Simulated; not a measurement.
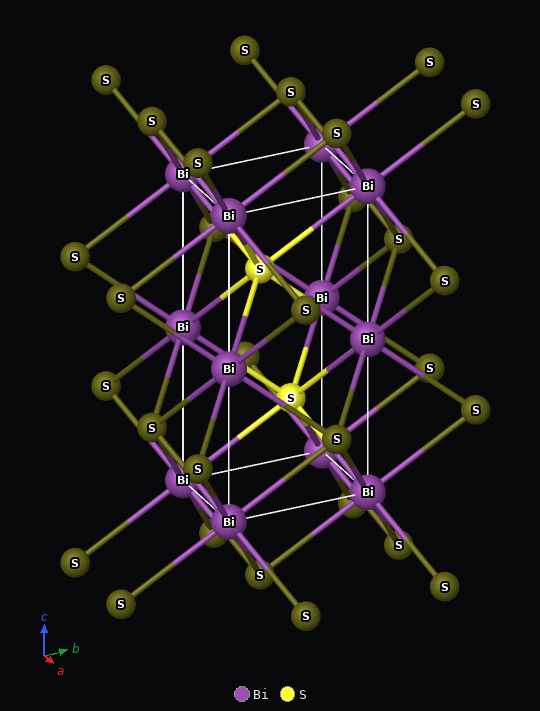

A ball-and-stick rendering, viewed slightly off an axis. The wireframe shows the conventional unit cell. Bonded atoms from the next cells complete the picture, in fainter colours.

BiS, nickel arsenide (NiAs) type, space group P6_3/mmc (No. 194), a = 4.253 Å, b = 4.253 Å, c = 6.938 Å, α = 90.00°, β = 90.00°, γ = 120.00°. The structure comes from a structure type filled with these elements by a generator (whether the compound takes this form wasn't checked). Earlier steps of the study, as a rule a relaxation of our own, may have changed the cell and positions, so they can lie some per cent off the listed ones. It was run through an electronic-structure code as a DFT input.

This one geometry was computed with an electronic-structure code (DFT, plane waves, PAW) at five levels of theory: PBE with spin-orbit coupling, LDA, PBE, PBEsol and r2SCAN.

> Which level gives the highest pressure at this volume, and what does that say about its equilibrium volume?

Highest: PBE with spin-orbit coupling (1.2 GPa), which points to the largest equilibrium volume. Lowest, with the smallest volume: LDA (-4.2 GPa). Levels within 0.5 GPa of each other can't be told apart.

> How does the band gap change with the level of theory?

All levels give a metal, though semilocal functionals underestimate gaps and can close a small one.

> Collect the results in a table.

| level | cutoff (eV) | k-mesh of the run's cell | gap (eV) | pressure (GPa) |
| --- | --- | --- | --- | --- |
| PBE with spin-orbit coupling | 420 | 10×10×6 | metal | 1.2 |
| LDA | 420 | 10×10×6 | metal | -4.2 |
| PBE | 420 | 10×10×6 | metal | 0.0 |
| PBEsol | 420 | 10×10×6 | metal | -2.8 |
| r2SCAN | 500 | 10×10×6 | metal | -1.0 |

Gaps are taken on the k-mesh, the band path or extra points of each run.

Wall time of the runs with 4 atoms in the input: LDA single point, 3.9 s; PBEsol single point, 4 s; r2SCAN single point, 12 s; PBE single point, 26 s; PBE single point with spin-orbit coupling, 33 s. They ran on 2 threads of Arm Neoverse V2. Launch command: `dft run input.yaml --threads 2 --pin off --max-ram 2662MiB --backend cpu --events-out ev --progress --plain --runs-dir out`. This isn't a like-for-like benchmark. The hosts were shared, so the times are rough. The program was a development build.
